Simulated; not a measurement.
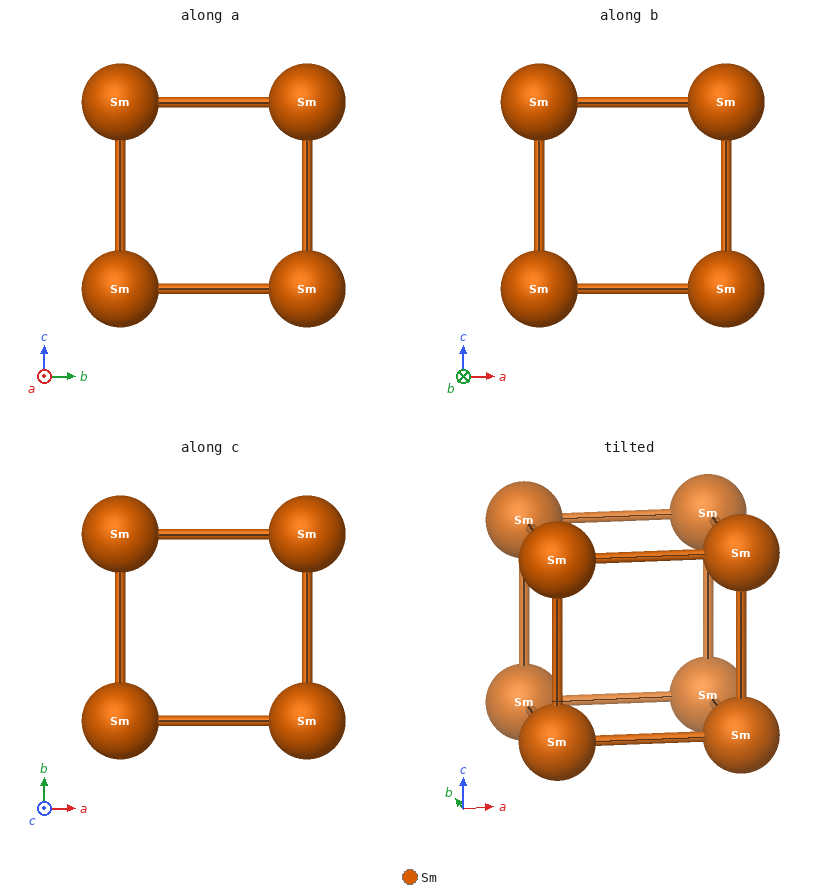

An orthographic ball-and-stick view of the structure, along the a axis, along the b axis, along the c axis and slightly off an axis. Lines trace the edges of the conventional unit cell.

Lattice parameters: a = 3.020 Å, b = 3.020 Å, c = 3.020 Å, α = 90.00°, β = 90.00°, γ = 90.00°. Put a along x and b in the xy plane.

Q: Put the structure into a POSCAR file.

A:
```
Sm
1.0
     3.020    0.000    0.000
     0.000    3.020    0.000
     0.000    0.000    3.020
Sm
1
Direct
  0.0000 0.0000 0.0000
```

The structure was taken from a structure type filled with this element by a generator (whether the element takes this form wasn't checked). What is shown is the relaxed result from DFT, LDA (PW92), plane waves (420 eV) with PAW, scalar-relativistic.

Run time: the run behind this (2 atoms in its input) took 25 s of wall time on 4 threads of Intel Xeon at 2.5 GHz (Skylake/Cascade Lake), with a peak memory of 0.47 GiB. The host was shared with other jobs. The program was a development build.
